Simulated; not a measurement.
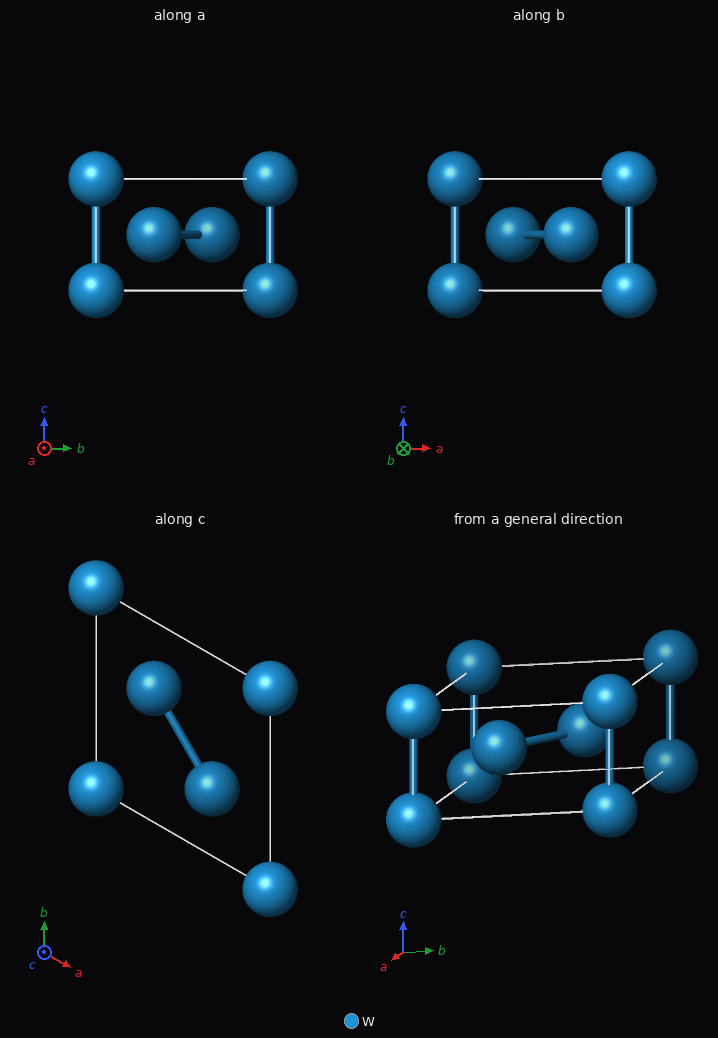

Ball-and-stick representation of a periodic structure, projected along the a axis, along the b axis, along the c axis and from a general direction. One conventional unit cell is framed, with atoms on its boundary repeated.

Treated as bonds: W–W up to 2.89 Å (cut-off distances).

Question: How many atoms belong to the cell?

Answer: 3 (tungsten), counting shared atoms by their share.

Question: State the space group and its number.

Answer: P6/mmm (No. 191), with W on 1a and W on 2d.

Question: To which structure type does it belong?

Answer: Ω phase (AlB₂-like).

The cell started as a textbook structure type filled with this element (whether it is the usual form wasn't checked). The structure drawn was relaxed with the program, DFT PBEsol, scalar-relativistic, plane waves, PAW.

Time and hardware: the PBEsol cell relaxation behind this (3 atoms in its input) took 73 s on one thread (processor not recorded). The program was a development build.
